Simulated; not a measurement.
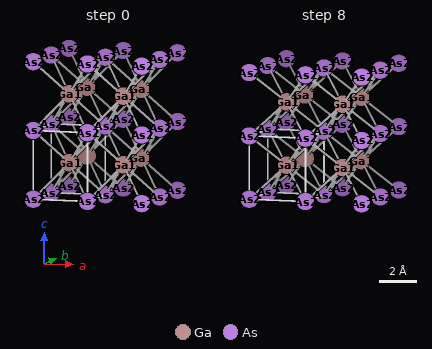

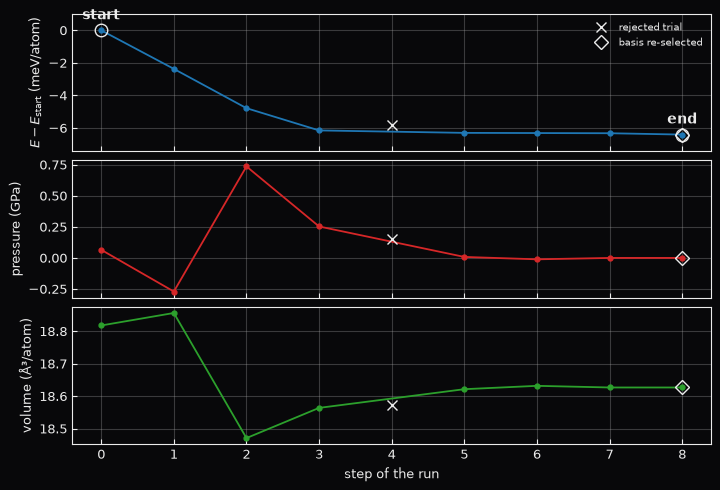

First and last geometry of a relaxation of solid GaAs (built on the CuAu (L1_0)_123 type), with the history of the run. A ball-and-stick model of the cell of the calculation, repeated 2 × 2 × 2 with one cell outlined, seen slightly off an axis.

Case: CuAu (L1_0) type (P4/mmm, No. 123).

All numbers below come from an electronic-structure code, DFT r2SCAN, scalar-relativistic, plane waves, PAW. Set-up: plane-wave cutoff 500 eV; k-point mesh 18 × 18 × 14; occupations gaussian; smearing width 0.1 eV; no spin polarisation; cell and atoms relaxed; force threshold 0.01 eV/Å; at most 80 steps.

### Read the history and describe the run.

It converged. After 6 accepted moves (8 points after the start) the energy has fallen by 6.4 meV per atom. All forces vanish by symmetry, so only the cell relaxes. Pressure: 0.07 GPa at the start and 0.00 GPa at the end. The line search rejected the trial step at point 4 of the run, counted from 0. The SCF was repeated once at an unchanged geometry on a basis and grid sized afresh for the cell, which shifted the energy by 0.1 meV per atom at most. The atoms keep their places relative to the cell (all moves are under 0.005 Å). Cell: a = b 3.142 → 3.257 Å (+3.6 %), c 3.813 → 3.513 Å (−7.9 %). Volume −1.0 %. Near-neighbour distances that change, for instance: Ga1–As2 2.927 → 2.896 Å. The space group stays P4/mmm (No. 123).

```
step  E − E(0), meV/atom  pressure, GPa  volume, Å³/atom                      note
   0                0.00           0.07           18.818                          
   1               -2.37          -0.27           18.856                          
   2               -4.78           0.74           18.471                          
   3               -6.15           0.25           18.564                          
   4               -5.81           0.15           18.573                  rejected
   5               -6.30           0.01           18.622                          
   6               -6.31          -0.01           18.632                          
   7               -6.32           0.00           18.627                          
   8               -6.40           0.00           18.627  same geometry, new basis
```

Time and hardware: the r2SCAN cell relaxation behind this (2 atoms in its input) took 6.1 min of wall time on one thread of Arm Neoverse V2, with a peak memory of 0.73 GiB. The command was `dft run input.yaml --threads 1 --pin off --max-ram 3072MiB --backend cpu --events-out ev --progress --plain --runs-dir out`. The host was shared with other jobs. The program was a development build.
